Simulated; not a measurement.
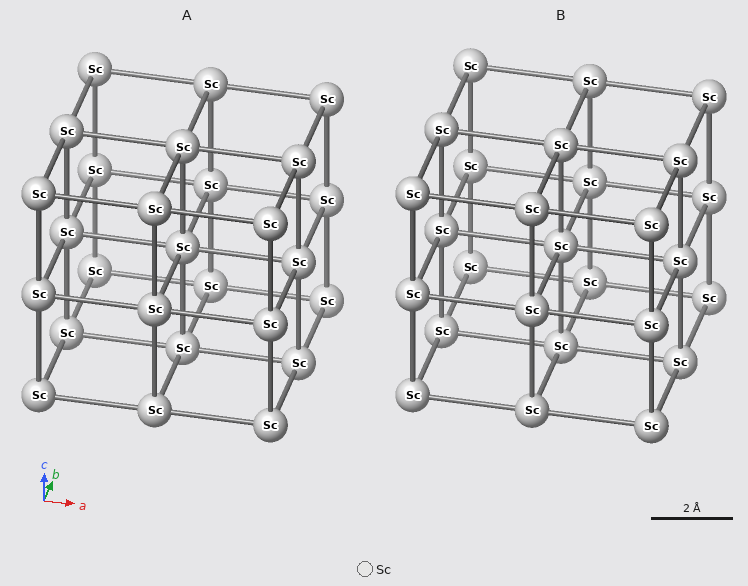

Two geometries of a crystal of Sc (a generated structure, set up in Pm-3m): one is the relaxed structure, the other was perturbed away from it. A ball-and-stick model of the cell of the calculation, repeated 2 × 2 × 2 with one cell outlined, seen from a free direction.

Level of theory: DFT, PBE, PAW with the program's default frozen-core files, scalar-relativistic. Settings: plane-wave cutoff 420 eV; k-point mesh 12 × 12 × 12; occupations fermi dirac; smearing width 0.05 eV; no spin polarisation.

Question: Which is the distorted one, and what does the distortion cost?

Answer: Structure B is the perturbed one. The cell is strained by 0.0 % along c and +3.0 % across it (volume +6.1 %), the atoms keeping their fractional coordinates. No relaxation follows. Among the bonded contacts that change: Sc–Sc 2.969 → 2.969 to 3.058 Å. The space group (tolerance 0.01 Å) goes from Pm-3m (No. 221) to P4/mmm (No. 123). The energy rises by 10.4 meV per atom. Pressure: 0.0 GPa before, −1.9 GPa after. The principal stresses (compression positive) are −1.6 GPa along c and −2.0 GPa across it. All forces vanish by symmetry.

Of two timed runs behind this, the shorter needed 3 s of wall time and the longer 4.7 s, on one thread (processor not recorded). The program was a development build.
